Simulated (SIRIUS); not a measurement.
# SnO2 (P1) in SIRIUS: single point with PBE

Aim: the single point of SnO2 with PBE.

Program: SIRIUS 7.10.0. These are calculated values, not measurements. Logs are shortened: lines on timing, memory, paths and dates and some standing lists are left out, and cuts for length are marked. The log counts tension as positive stress, the text compression.

### 1 The cell of the first run

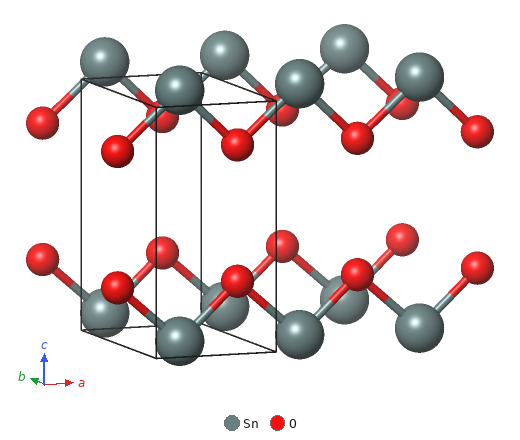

The structure, seen slightly off an axis (tin teal, oxygen red).

The cell was built by a generator and needn't be a form met in nature.

### 2 Single point, PBE (atoms moved at random, drawn with an rms of 0.05 Å)

sirius.json reads:

```json
{
  "control": {
    "processing_unit": "cpu",
    "verbosity": 2,
    "num_bands_to_print": 21,
    "print_forces": true,
    "print_stress": true
  },
  "parameters": {
    "electronic_structure_method": "pseudopotential",
    "xc_functionals": ["XC_GGA_X_PBE", "XC_GGA_C_PBE"],
    "gk_cutoff": 9.2,
    "pw_cutoff": 18.4,
    "ngridk": [9, 6, 5],
    "shiftk": [0, 0, 0],
    "smearing": "fermi_dirac",
    "smearing_width": 0.0018374661,
    "num_bands": 21,
    "num_mag_dims": 0,
    "num_dft_iter": 100,
    "energy_tol": 1e-08,
    "density_tol": 1e-06
  },
  "iterative_solver": {
    "type": "davidson",
    "min_tolerance": 1e-09,
    "tolerance_scale": [0.1, 0.25]
  },
  "mixer": {
    "type": "anderson",
    "beta": 0.7,
    "max_history": 8
  },
  "settings": {
    "tol_ne": 1e-10,
    "pseudo_grid_cutoff": 6.5
  },
  "unit_cell": {
    "lattice_vectors": [
      [5.713152300797, 0.0, 0.0],
      [0.0, 9.381885496407, 0.0],
      [0.0, 0.0, 11.294817457843]
    ],
    "atom_coordinate_units": "lattice",
    "atom_types": ["Sn", "O"],
    "atom_files": {
      "Sn": "Sn.json",
      "O": "O.json"
    },
    "atoms": {
      "Sn": [
        [0.507468, 0.499173, -0.000873]
      ],
      "O": [
        [-0.004385, 0.50886, 0.767437],
        [-0.013029, 0.494735, 0.225978]
      ]
    }
  }
}
```

Potentials or basis: PseudoDojo 0.4.1 PBE standard (scalar relativistic).

On the command line:

```bash
upf_to_json Sn.upf
upf_to_json O.upf
OMP_NUM_THREADS=1 sirius.scf --input=sirius.json --output=out.json --task=0
```

The log of the run:

```text
[info] SIRIUS version : 7.10.0
[info] number of MPI ranks           : 1
[info] MPI grid                      : 1 1
[info] maximum number of OMP threads : 1
[fft] FFT context for density and potential
[fft] =====================================
[fft]   comm size                             : 1
[fft]   plane wave cutoff                     : 18.4
[fft]   grid size                             : 36 60 72   total : 155520
[fft]   grid limits                           : -17 18   -29 30   -35 36
[fft]   number of G-vectors within the cutoff : 31817
[fft]   local number of G-vectors             : 31817
[fft]   number of G-shells                    : 8729
[fft] FFT context for coarse grid
[fft] =====================================
[fft]   comm size                             : 1
[fft]   plane wave cutoff                     : 18.4
[fft]   grid size                             : 36 60 72   total : 155520
[fft]   grid limits                           : -17 18   -29 30   -35 36
[fft]   number of G-vectors within the cutoff : 31817
[fft]   local number of G-vectors             : 31817
[fft]   number of G-shells                    : 8729
[unit cell] lattice vectors
[unit cell]   a1 :       5.7131523008      0.0000000000      0.0000000000
[unit cell]   a2 :       0.0000000000      9.3818854964      0.0000000000
[unit cell]   a3 :       0.0000000000      0.0000000000     11.2948174578
[unit cell] reciprocal lattice vectors
[unit cell]   b1 :       1.0997755663      0.0000000000      0.0000000000
[unit cell]   b2 :       0.0000000000      0.6697145589      0.0000000000
[unit cell]   b3 :       0.0000000000      0.0000000000      0.5562892301
[unit cell] unit cell volume :       605.40380503 [a.u.^3]
[unit cell] 1/sqrt(omega)    :         0.04064222
[unit cell] MT volume        :         0.00000000 ( 0.00%)
[unit cell] IT volume        :       605.40380503 (100.00%)
[unit cell] number of atom types : 2
[unit cell] type id : 0 symbol : Sn mt_radius :  16.270000 num_atoms : 1
[unit cell] type id : 1 symbol :  O mt_radius :   9.350000 num_atoms : 2
[unit cell] total number of atoms : 3
[unit cell] number of symmetry classes : 3
[unit cell] number of PAW atoms : 0
[unit cell] atom id  type id  class id             position                      vector_field
[unit cell] ------------------------------------------------------------------------------------------
[unit cell]      0        0        0      0.50747   0.49917  -0.00087      0.00000   0.00000   0.00000
[unit cell]      1        1        1     -0.00439   0.50886   0.76744      0.00000   0.00000   0.00000
[unit cell]      2        1        2     -0.01303   0.49473   0.22598      0.00000   0.00000   0.00000
[unit cell] atom id         position (Cartesian, a.u.)
[unit cell] ---------------------------------------------
[unit cell]      0       2.899242    4.683184   -0.009860
[unit cell]      1      -0.025052    4.774066    8.668061
[unit cell]      2      -0.074437    4.641547    2.552380
[unit cell] class id : 0 atom id : 0
[unit cell] class id : 1 atom id : 1
[unit cell] class id : 2 atom id : 2
[... 300 lines left out ...]
[diagonalize] average number of iterations: 3.47059
[diagonalize] Lowest band energies
[diagonalize] ik:    0   -0.778976   -0.753945   -0.752500   -0.751360   -0.750966   -0.624512   -0.603102   -0.180930   -0.095194   -0.074906   -0.031515   -0.026736   -0.017686    0.049296    0.170911    0.239266    0.250155    0.324710    0.416072    0.454854    0.469325
[diagonalize] ik:    1   -0.776399   -0.755740   -0.753831   -0.753147   -0.750469   -0.623631   -0.595263   -0.184568   -0.089822   -0.089417   -0.041237   -0.030556   -0.017772    0.064097    0.170030    0.254207    0.255301    0.330775    0.423917    0.430000    0.458846
[diagonalize] ik:    2   -0.770261   -0.765586   -0.754788   -0.753543   -0.748400   -0.621368   -0.576235   -0.198644   -0.110877   -0.078196   -0.074938   -0.028321   -0.011876    0.091985    0.166134    0.257376    0.291321    0.351611    0.378432    0.455491    0.465613
[diagonalize] ik:    3   -0.775900   -0.763033   -0.756620   -0.753225   -0.745071   -0.618549   -0.555196   -0.221371   -0.120292   -0.115201   -0.055475   -0.025651   -0.004355    0.116386    0.157669    0.248565    0.334889    0.353962    0.389876    0.449323    0.472940
[diagonalize] ik:    4   -0.781533   -0.759405   -0.757805   -0.753015   -0.741983   -0.616497   -0.541367   -0.238126   -0.138618   -0.121157   -0.040569   -0.023765    0.000779    0.128888    0.148742    0.242817    0.342920    0.375273    0.428586    0.430547    0.448996
[diagonalize] ...
[diagonalize] ik:  131   -0.781598   -0.759388   -0.757810   -0.753018   -0.741980   -0.615526   -0.542774   -0.236698   -0.140974   -0.111800   -0.039945   -0.026211   -0.013767    0.125923    0.148023    0.262899    0.342135    0.389309    0.405679    0.416890    0.436211
[diagonalize] ik:  132   -0.781599   -0.759388   -0.757810   -0.753018   -0.741980   -0.615520   -0.542781   -0.236717   -0.140952   -0.111750   -0.039976   -0.026174   -0.013824    0.125886    0.147984    0.263019    0.342251    0.389374    0.405662    0.416275    0.436163
[diagonalize] ik:  133   -0.775961   -0.763005   -0.756624   -0.753228   -0.745068   -0.617542   -0.556610   -0.219705   -0.118071   -0.109784   -0.055593   -0.028523   -0.020184    0.119540    0.152332    0.275656    0.301692    0.380689    0.411286    0.431167    0.450091
[diagonalize] ik:  134   -0.770233   -0.765622   -0.754791   -0.753547   -0.748395   -0.620325   -0.577638   -0.195496   -0.102498   -0.080083   -0.075797   -0.031912   -0.028840    0.102409    0.156883    0.256915    0.295097    0.377939    0.393890    0.439458    0.479965
[diagonalize] ik:  135   -0.776353   -0.755760   -0.753836   -0.753149   -0.750459   -0.622574   -0.596649   -0.178473   -0.091070   -0.085425   -0.047964   -0.034547   -0.030361    0.081068    0.157679    0.226062    0.291106    0.352655    0.429229    0.436935    0.474613
[find] Charges and magnetic moments
[find] --------------------------------------------------------------------------------
[find] total charge          : 26.000000
[find] Energy
[find] --------------------------------------------------------------------------------
[find] valence_eval_sum               :     -10.99676586
[find] <rho|V^{XC}>                   :     -21.81880314
[find] <rho|E^{XC}>                   :     -30.34062892
[find] <mag|B^{XC}>                   :       0.00000000
[find] <rho|V^{H}>                    :     109.98825585
[find] one-electron contribution      :     -99.16621857 (Ha),    -198.33243714 (Ry)
[find] hartree contribution           :      54.99412793
[find] xc contribution                :     -30.34062892
[find] ewald contribution             :     -37.29134388
[find] PAW contribution               :       0.00000000
[find] smearing (-TS)                 :      -0.00000000
[find] SCF correction                 :       0.00000697
[find] Total energy                   :    -111.80405648 (Ha),    -223.60811296 (Ry)
[find] Free energy (E-TS)             :    -111.80405648 (Ha),    -223.60811297 (Ry)
[find] band gap (eV)                  :       1.31887559
[find] Efermi                         :       0.02733695
[find] iteration : 11, RMS : 2.373446020371e-07, energy difference : -5.843787675985e-10
[find] Hartree energy of density residual : 1.180160379007e-11
[find] bands are converged : true
[find] iterative solver converged : true
[find] converged after 12 SCF iterations!
[find] Charges and magnetic moments
[find] --------------------------------------------------------------------------------
[find] total charge          : 26.000000
[find] Energy
[find] --------------------------------------------------------------------------------
[find] valence_eval_sum               :     -10.99676586
[find] <rho|V^{XC}>                   :     -21.81880314
[find] <rho|E^{XC}>                   :     -30.34062892
[find] <mag|B^{XC}>                   :       0.00000000
[find] <rho|V^{H}>                    :     109.98825585
[find] one-electron contribution      :     -99.16621857 (Ha),    -198.33243714 (Ry)
[find] hartree contribution           :      54.99412793
[find] xc contribution                :     -30.34062892
[find] ewald contribution             :     -37.29134388
[find] PAW contribution               :       0.00000000
[find] smearing (-TS)                 :      -0.00000000
[find] SCF correction                 :       0.00000697
[find] Total energy                   :    -111.80405648 (Ha),    -223.60811296 (Ry)
[find] Free energy (E-TS)             :    -111.80405648 (Ha),    -223.60811297 (Ry)
[find] band gap (eV)                  :       1.31887559
[find] Efermi                         :       0.02733695
[ground_state] === stress tensor components [kbar] ===
[ground_state] === stress_kin ===
[ground_state] -22104.922900   -0.268686   16.851451
[ground_state]    -0.268686-22579.081369   -2.264829
[ground_state]    16.851451   -2.264829-22496.938871
[ground_state] === stress_har ===
[ground_state] -21508.360105   -0.755069  -65.510811
[ground_state]    -0.755069 3895.681017  258.414712
[ground_state]   -65.510811  258.414712-9113.001833
[ground_state] === stress_ewald ===
[ground_state] -11748.450676   -1.358688 -162.479632
[ground_state]    -1.35868823808.877414  391.609319
[ground_state]  -162.479632  391.609319 6062.172807
[ground_state] === stress_vloc ===
[ground_state] 41107.606769    2.213596  215.097667
[ground_state]     2.213596-19635.795099 -650.374101
[ground_state]   215.097667 -650.37410111165.215728
[ground_state] === stress_xc ===
[ground_state] -3964.457212   -0.003689   -0.322239
[ground_state]    -0.003689-3934.078077    0.607630
[ground_state]    -0.322239    0.607630-3957.369225
[ground_state] === stress_core ===
[ground_state]  7323.342905    0.007987   -0.418428
[ground_state]     0.007987 7330.673362    0.047711
[ground_state]    -0.418428    0.047711 7328.527312
[ground_state] === stress_nonloc ===
[ground_state] 10892.738365    0.070516   -8.713308
[ground_state]     0.07051611108.768561    1.926525
[ground_state]    -8.713308    1.92652511027.875797
[ground_state] === stress_us_nl ===
[ground_state] 10892.738365    0.070516   -8.713308
[ground_state]     0.07051611108.768561    1.926525
[ground_state]    -8.713308    1.92652511027.875797
[ground_state] === stress_total ===
[ground_state]    -2.502854   -0.094031   -5.495300
[ground_state]    -0.094031   -4.954191   -0.033034
[ground_state]    -5.495300   -0.033034   16.481716
[ground_state] ==== total Forces in Ha/bohr =====
[ground_state] atom:    0, force:      -0.0199957      0.0013940     -0.0092879
[ground_state] atom:    1, force:       0.0077586     -0.0005842      0.0129865
[ground_state] atom:    2, force:       0.0122472     -0.0008230     -0.0037048
[ground_state] ==== ultrasoft contribution from Qij =====
[ground_state] atom:    0, force:       0.0000000      0.0000000      0.0000000
[ground_state] atom:    1, force:       0.0000000      0.0000000      0.0000000
[ground_state] atom:    2, force:       0.0000000      0.0000000      0.0000000
[ground_state] ==== non-local contribution from Beta-projector =====
[ground_state] atom:    0, force:      -0.0172317      0.0000615      0.0013308
[ground_state] atom:    1, force:      -0.0157159     -0.0196938      0.6378190
[ground_state] atom:    2, force:      -0.0349943      0.0076736     -0.6445946
[ground_state] ==== contribution from local potential =====
[ground_state] atom:    0, force:       0.4664375      0.1124669      0.0942830
[ground_state] atom:    1, force:      -0.1446034     -0.2316290      6.4707164
[ground_state] atom:    2, force:      -0.2519657      0.1311918     -6.5595105
[ground_state] ==== contribution from core density =====
[ground_state] atom:    0, force:      -0.0028116     -0.0004960      0.0000445
[ground_state] atom:    1, force:       0.0002053      0.0006157     -0.0199677
[ground_state] atom:    2, force:       0.0006899     -0.0001972      0.0198637
[ground_state] ==== Ewald forces from ions =====
[ground_state] atom:    0, force:      -0.4663900     -0.1106332     -0.1049562
[ground_state] atom:    1, force:       0.1678725      0.2501236     -7.0755806
[ground_state] atom:    2, force:       0.2985175     -0.1394904      7.1805368
[~DFT_ground_state] local op. applied: 90769
[~DFT_ground_state] evp. work count: 18139.2
[~DFT_ground_state] number of iterative solver steps: 6845
```

It took 10 min on 1 thread of Arm Neoverse V1, shared host; peak memory 2.2 GiB.

What came out:

* Free energy: -3042.3434 eV
* Pressure: -0.3 GPa
* Largest force: 1.136 eV/Å
* Band gap on the k mesh: 1.32 eV

Forces in eV/Å, atoms in the order of the input:
```
Sn  -1.028  0.072 -0.478
O    0.399 -0.030  0.668
O    0.630 -0.042 -0.191
```

Stress tensor (GPa, compression positive):
```
 0.25  0.01  0.55
 0.01  0.50  0.00
 0.55  0.00 -1.65
```

Caveat: spin-orbit coupling is left out, which moves the levels of the heavy elements; an odd mesh through Γ misses points on the zone boundary, where band edges often lie.
